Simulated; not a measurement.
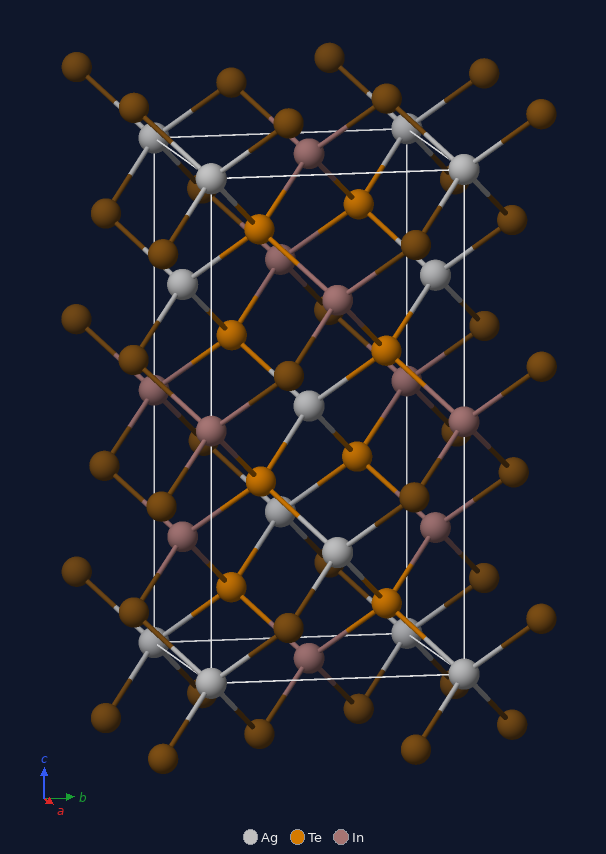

This ball-and-stick model is shown slightly off an axis. One conventional unit cell is outlined, and atoms on its boundary appear in each equivalent place. Periodic images bonded to atoms of the box are shown as well, in fainter colours.

InAgTe₂, chalcopyrite, space group I-42d (No. 122), a = 6.514 Å, b = 6.514 Å, c = 12.851 Å, α = 90.00°, β = 90.00°, γ = 90.00°. The initial geometry was a structure type filled with these elements by a generator (whether the compound takes this form wasn't checked). Earlier steps of the study may have refined or changed the cell and positions. It was run through an electronic-structure code as a DFT input.

This one geometry was computed with an electronic-structure code (DFT, plane waves, PAW) at five levels of theory: PBE0, LDA, HSE06, r2SCAN and PBE. It was relaxed beforehand with r2SCAN.

**Which level gives the highest pressure at this volume, and what does that say about its equilibrium volume?**

Highest: PBE (1.2 GPa), which points to the largest equilibrium volume. Lowest, with the smallest volume: LDA (-2.7 GPa). Levels within 0.5 GPa of each other can't be told apart.

**How does the band gap change with the level of theory?**

LDA: a gap of 0.06 eV, direct; PBE: a gap of 0.15 eV, direct; r2SCAN: a gap of 0.55 eV, direct; HSE06: a gap of 0.96 eV, direct; PBE0: a gap of 1.53 eV, direct.

**Collect the results in a table.**

| level | cutoff (eV) | k-mesh of the run's cell | gap (eV) | pressure (GPa) |
| --- | --- | --- | --- | --- |
| PBE0 | 420 | 4×4×4 | 1.53 | -0.1 |
| LDA | 420 | 6×6×6 | 0.06 | -2.7 |
| HSE06 | 420 | 4×4×4 | 0.96 | 0.1 |
| r2SCAN | 500 | 6×6×6 | 0.55 | 0.0 |
| PBE | 420 | 6×6×6 | 0.15 | 1.2 |

Gaps are taken on the k-mesh, the band path or extra points of each run.

Wall times with 8 atoms in the input: LDA single point, 17 s; PBE band structure, 36 s; r2SCAN single point, 39 s; HSE06 single point, 7.1 min; PBE0 single point, 7.2 min. They ran on 4 threads of Arm Neoverse V2. Launch command: `dft run input.yaml --threads 4 --pin off --max-ram 7372MiB --backend cpu --events-out ev --progress --plain --runs-dir out`. This isn't a like-for-like benchmark. The hosts were shared, so the times are rough. The program was a development build.
